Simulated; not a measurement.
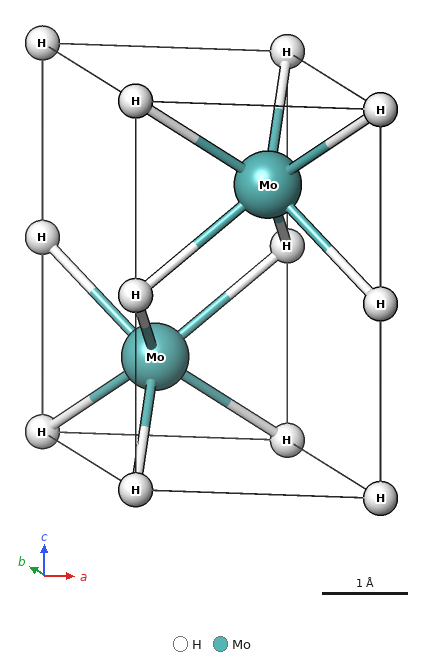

Phonons of a crystal of MoH (a generated structure), at the zone centre. The picture is a ball-and-stick view of the cell of the calculation, seen slightly off an axis.

Computed with an electronic-structure code, DFT PBE, scalar-relativistic, plane waves, PAW.

Input file:
```yaml
crystal:
  lattice:
    - [2.9273367769, 0.0, 0.0]
    - [-1.4636683884, 2.5351480143, 0.0]
    - [0.0, 0.0, 4.7587517027]
  atoms:
    - { symbol: H, position: [0.0, 0.0, 0.0] }
    - { symbol: H, position: [0.0, 0.0, 0.5] }
    - { symbol: Mo, position: [0.3333333333, 0.6666666667, 0.25] }
    - { symbol: Mo, position: [0.6666666667, 0.3333333333, 0.75] }
basis:
  ecutwfc: 420
kpoints:
  mp_grid: { grid: [18, 18, 10] }
hamiltonian:
  xc: pbe
scf:
  occupations: { method: fermi_dirac, width: 0.15 }
output:
  eigenvalues: true
phonons:
  method: dfpt
  eigenvectors: true
```

Command:
```bash
dft run input.yaml --threads 1 --pin off --max-ram 2560MiB --backend cpu --events-out ev --progress --plain --runs-dir out
```

The frequencies depend somewhat on the k-mesh and the smearing.

> List the optical modes.

The calculation's cell holds 4 atoms, so there are 9 optical modes, in 6 levels. The optical modes span E₂g + B₁g + A₂u + E₁u + E₂u + B₂u. No level is unstable.

```tsv
level	symmetry	frequency (cm⁻¹)	activity
1	E₂g	169	Raman-active
2	B₁g	197	silent
3	A₂u	724	infrared-active
4	E₁u	777	infrared-active
5	E₂u	875	silent
6	B₂u	1050	silent
```

The crystal is a metal, so free carriers screen the infrared response.

The displacement patterns (one member of each degenerate set):

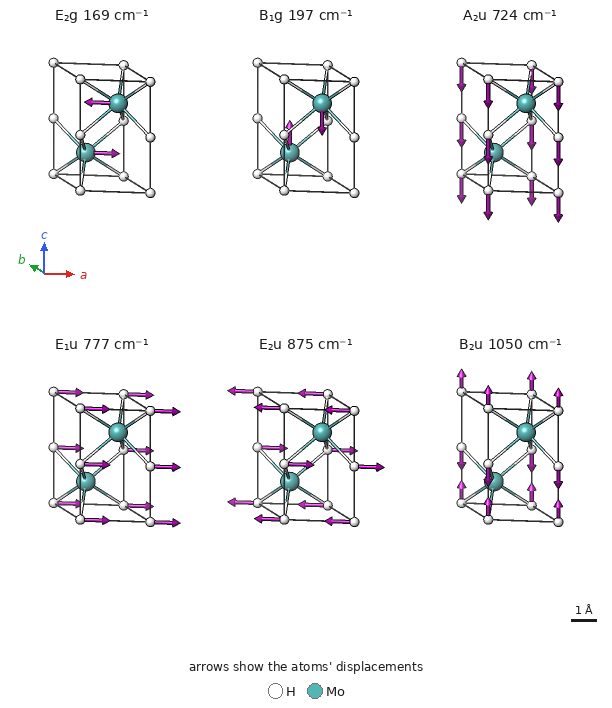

The PBE phonon run behind this took 7.1 min (wall time) on one thread of Arm Neoverse N1, with a peak memory of 1.8 GiB. The host was shared, and the program was a development build.
